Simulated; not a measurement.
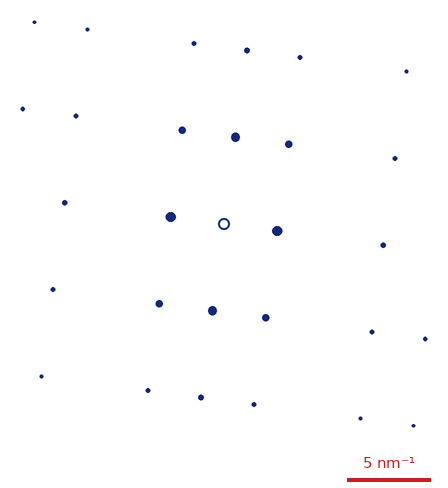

Computed electron diffraction pattern, 80 kV, single scattering only, B = 0.8 Å².

Candidate phases (model or computed cells):
A. Ti, space group Fm-3m (No. 225), a = 4.109 Å
B. Ti, space group Fm-3m (No. 225), a = 4.112 Å
C. Ti, space group Im-3m (No. 229), a = 3.252 Å
D. Ti, space group Fd-3m (No. 227), a = 5.361 Å

> Which candidate gives this pattern, and along which zone?

Candidate D (Ti), along [211] or an equivalent direction. The spots form a rectangular net whose two shortest vectors correspond to d = 3.10 Å and 1.90 Å, 90.0° apart. They index as -1 1 1 and 0 -2 2; no zone of the other candidates with indices up to 3 has this net. Some points of the net are extinct or too weak to see.

Run times: 4 timed runs behind this took 4 to 39 s of wall time each, on 2 threads of various Arm Neoverse and Intel Xeon processors. The hosts were shared, so the times are rough. The program was a development build.
